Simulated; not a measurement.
**FeSi: density, localisation and related maps**

Input file:

```
crystal:
  lattice:
    - [0.0, 2.8664203609, 2.8664203609]
    - [2.8664203609, 0.0, 2.8664203609]
    - [2.8664203609, 2.8664203609, 0.0]
  atoms:
    - { symbol: Fe, position: [0.25, 0.25, 0.25], spin: 2.03 }
    - { symbol: Fe, position: [0.0, 0.0, 0.0], spin: 2.03 }
    - { symbol: Si, position: [0.75, 0.75, 0.75] }
    - { symbol: Si, position: [0.5, 0.5, 0.5] }
basis:
  ecutwfc: 420
kpoints:
  mp_grid: { grid: [14, 14, 14] }
hamiltonian:
  xc: pbe
scf:
  occupations: { method: gaussian, width: 0.1 }
output:
  forces: true
  stress: true
  eigenvalues: true
  populations: true
  write_density: true
  write_potential: true
  elf: true
  volumetric_format: npy
magnetization:
  spin_polarized: true
relax:
  adjacent_minimum: "off"
  f_tol: 0.01
  max_steps: 80
  cell: { stress_tol: 0.05 }
```

Run with:

```sh
dft run input.yaml --threads 1 --pin off --max-ram 2560MiB --backend cpu --events-out ev --progress --plain --runs-dir out
```

Below, planes, directions and counts refer to the conventional cell (a = 5.74 Å, b = 5.74 Å, c = 5.74 Å, α = 90.00°, β = 90.00°, γ = 90.00°).

Space group Fd-3m; a structure generated by program, which may or may not match a known phase; spin-polarised.

Computed with DFT PBE, scalar-relativistic, plane waves, PAW.

Core electrons are frozen (PAW), and the valence fields are smoothed inside the atomic spheres.

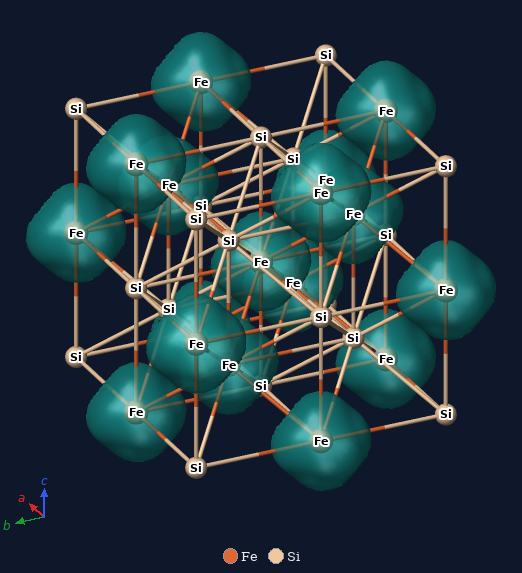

Figure 1. Isosurface of the spin density (up minus down) at +0.05 e/Å³ (teal), seen at an oblique angle. Sticks mark near contacts.

Where is the spin, and how is it ordered?

Answer. The largest spin moments sit on Fe: +1.9 μB (×8) in one cell of 16 atoms: parallel main moments (a ferromagnetic arrangement) in this solution. The cell of the calculation (4 atoms) carries 3.5 μB of net spin moment.

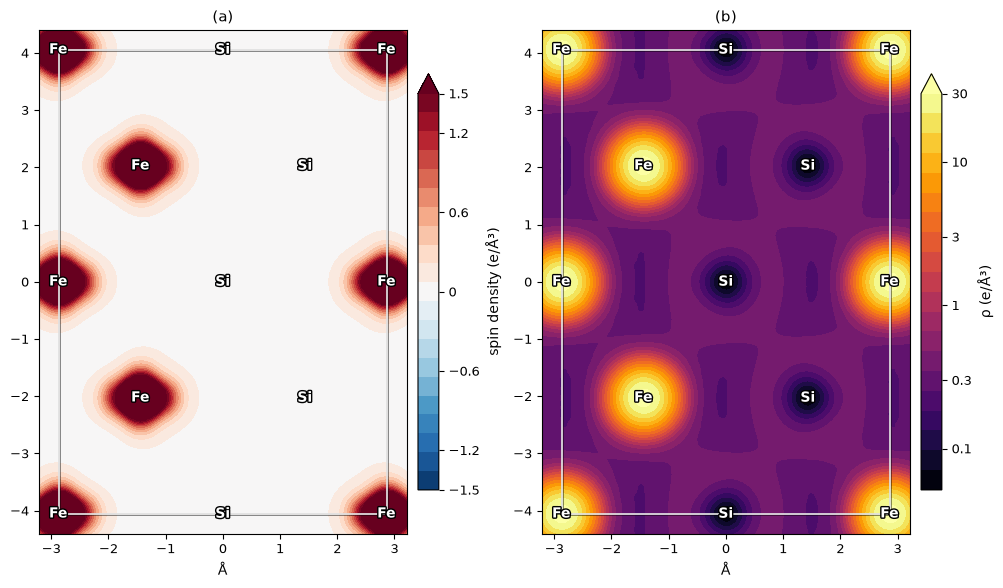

Figure 2. (a) spin density; (b) valence pseudo-density on the (110) plane of the conventional cell.

What does the map show?

Answer. Atoms in the plane: Fe and Si.
Fe–Fe (2.48 Å): ρ is about 0.35 e/Å³ halfway.
Fe–Si (2.48 Å): ρ is about 0.38 e/Å³ halfway.
Si–Si (2.48 Å): ρ is about 0.36 e/Å³ halfway.
Fe–Si (2.87 Å): ρ is about 0.25 e/Å³ halfway.
Between the atoms the lowest density in this plane is 0.24 e/Å³.

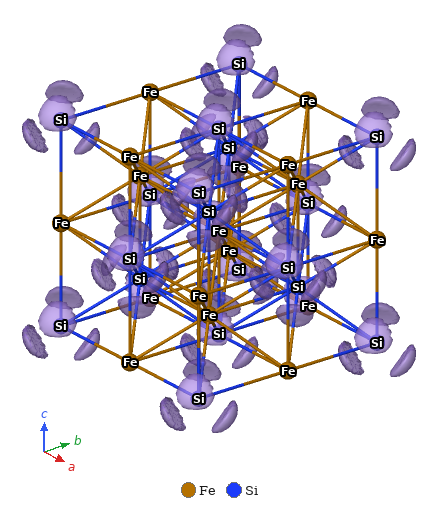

Figure 3. Isosurface of the electron localisation function at 0.65 (purple), seen at an oblique angle. Core shells and regions of very low density are left out. Sticks mark near contacts.

Identify the bonds, lone pairs and shells in this picture.

Answer. The ELF exceeds this value in 32 lobes of the valence shell of Si pointing towards Fe (polar bonds), counted in one cell of 16 atoms. Any copies at cell faces, edges or corners count once.


Fe–Fe (2.48 Å): the ELF is about 0.30 at the midpoint: no shared electron pair shows on this line. Fe–Si (2.48 Å): the ELF peaks at about 0.70 in the valence shell of Si, 0.9 Å from its nucleus, and is about 0.45 at the midpoint.

Does the calculation make it a metal, or give it a gap?

Answer. It is metallic or semimetallic at this level of theory: no gap opens.

Cost: the PBE cell relaxation behind this (4 atoms in its input) took 77 s on one thread of Arm Neoverse V1, with a peak memory of 0.5 GiB. The host was shared, so the time is rough. The program was a development build.
